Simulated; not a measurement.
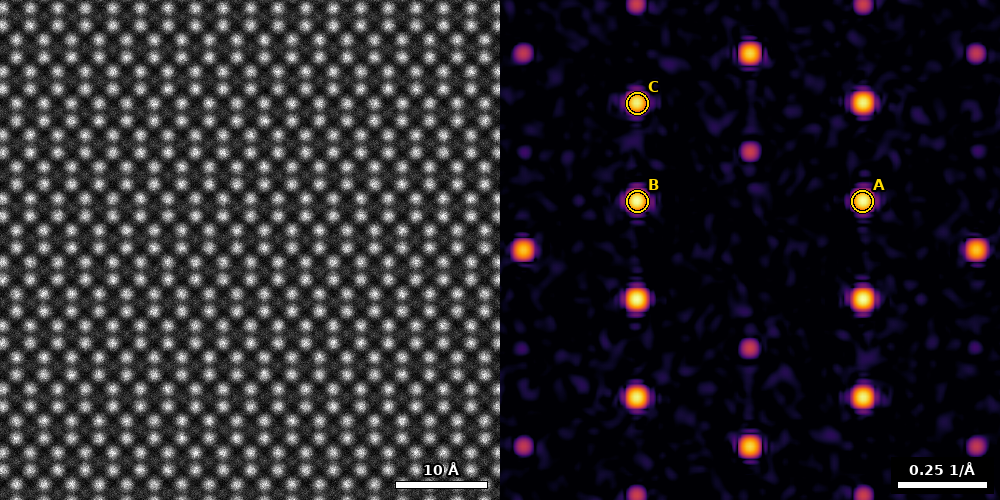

Z-contrast image of a crystal. The image is simulated as a sum over atoms of Z^1.7, blurred by a 1.17 Å probe (no channelling). The probe carries 15 % of its weight in a tail 2.5 times as wide. Shot noise was added.

The right panel is the modulus of the image's Fourier transform on a logarithmic scale.

Which lattice spacings do the marked spots stand for, and what angle do A and B enclose?

Answer. A: 2.8 Å, B: 2.8 Å, C: 1.9 Å; A and B enclose about 133°.

The crystal is TiSb$_{2}$ (Pnnm, No. 58) along [100]; the spots are (0 -1 1), (0 -1 -1) and (0 -3 -1). Atomic positions: the end point of a relaxation with DFT, PAW plane waves, pbesol; the starting structure was generated, so it need not be a known form of this composition.

Cost: the run behind this (6 atoms in its input) needed 1.8 min of wall time on 2 threads of Arm Neoverse V1. The host was shared with other jobs. The program was a development build.
